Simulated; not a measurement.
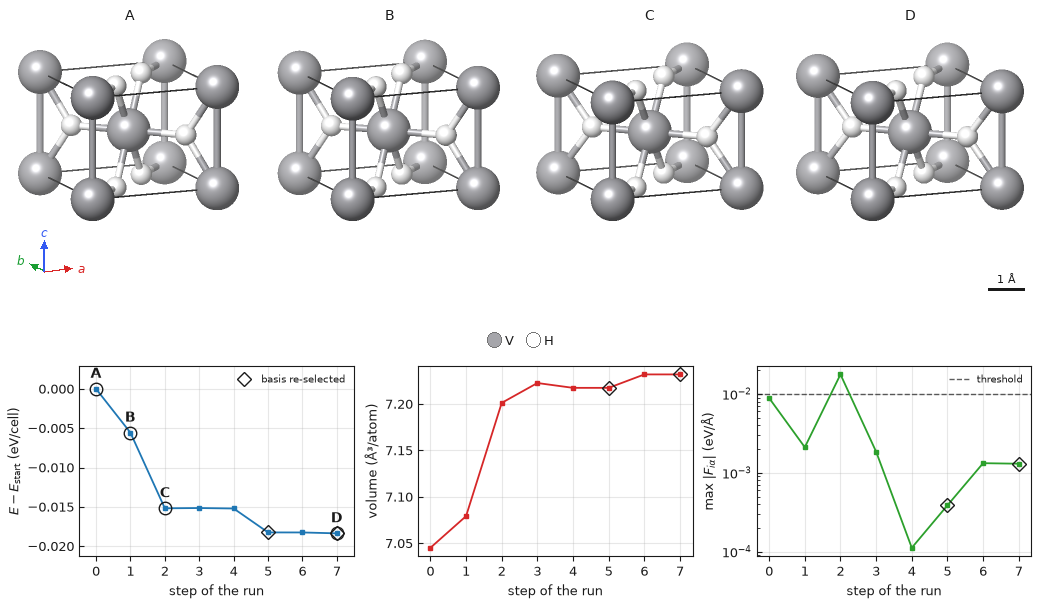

Frames of a relaxation of solid VH2 (built on the rutile_136 type), marked on the history of the run. The picture is a ball-and-stick view of the cell of the calculation, seen slightly off an axis.

Case: rutile type (P4_2/mnm, No. 136).

Computed with DFT PBE, scalar-relativistic, plane waves, PAW.

The input:
```yaml
crystal:
  lattice:
    - [3.8062037267, 0.0, 0.0]
    - [0.0, 3.8062037267, 0.0]
    - [0.0, 0.0, 2.9178139985]
  atoms:
    - { symbol: V, position: [0.0, 0.0, 0.0] }
    - { symbol: V, position: [0.5, 0.5, 0.5] }
    - { symbol: H, position: [0.3226233319, 0.3226233319, 0.0] }
    - { symbol: H, position: [0.1773766681, 0.8226233319, 0.5] }
    - { symbol: H, position: [0.6773766681, 0.6773766681, 0.0] }
    - { symbol: H, position: [0.8226233319, 0.1773766681, 0.5] }
basis:
  ecutwfc: 420
kpoints:
  mp_grid: { grid: [10, 10, 12] }
hamiltonian:
  xc: pbe
scf:
  occupations: { method: gaussian, width: 0.1 }
output:
  forces: true
  stress: true
  eigenvalues: true
relax:
  adjacent_minimum: "off"
  f_tol: 0.01
  max_steps: 80
  cell: { stress_tol: 0.05 }
```

Run as
```bash
dft run input.yaml --threads 1 --pin off --max-ram 2560MiB --backend cpu --events-out ev --progress --plain --runs-dir out
```

**What happens along the run?**

The largest moves relative to the cell, 0.057 Å, are those of H3, H4, H5 and H6. H3 goes along [−1 −1 0]. V stays in place. The volume changes by +2.7 %, with a = b 3.806 → 3.953 Å (+3.9 %), c 2.918 → 2.776 Å (−4.9 %). Some distances before and after: V1–V1 2.918 → 2.776 Å, V1–H3 1.737 → 1.747 Å. Among the angles between lasting bonds that change: V2–H3–V2 113.6° → 105.9°, V1–H3–V2 123.2° → 127.1°. The space group stays P4_2/mnm (No. 136). The energy falls by 18.4 meV per cell of the calculation in 5 accepted moves (7 points after the start). The largest force component goes from 0.0089 to 0.0013 eV/Å. The pressure goes from −0.05 to 0.02 GPa. The SCF was repeated twice at an unchanged geometry on a basis and grid sized afresh for the cell, which shifted the energy by 3.0 meV per cell of the calculation at most. Energy changes below include the shifts from bases selected anew. From step 0 to 1: volume +0.5 %, energy −5.6 meV per cell of the calculation. From step 1 to 2: H atoms move most (0.05 Å), volume +1.7 %, energy −9.6 meV per cell of the calculation. From step 2 to 7: volume +0.4 %, energy −3.2 meV per cell of the calculation.

```
step  E − E(0), meV/atom  largest force component, eV/Å  pressure, GPa  volume, Å³/atom                      note
   0                0.00                         0.0089          -0.05            7.045                          
   1               -0.93                         0.0021          -0.06            7.079                          
   2               -2.53                         0.0177           0.27            7.201                          
   3               -2.52                         0.0019          -0.09            7.223                          
   4               -2.53                         0.0001           0.00            7.217                          
   5               -3.04                         0.0004           0.07            7.217  same geometry, new basis
   6               -3.04                         0.0013           0.02            7.232                          
   7               -3.06                         0.0013           0.02            7.232  same geometry, new basis
```

Timing: the PBE cell relaxation behind this (6 atoms in its input) took 66 s of wall time on one thread of Arm Neoverse V1, with a peak memory of 0.4 GiB. The host was shared with other jobs. The program was a development build.
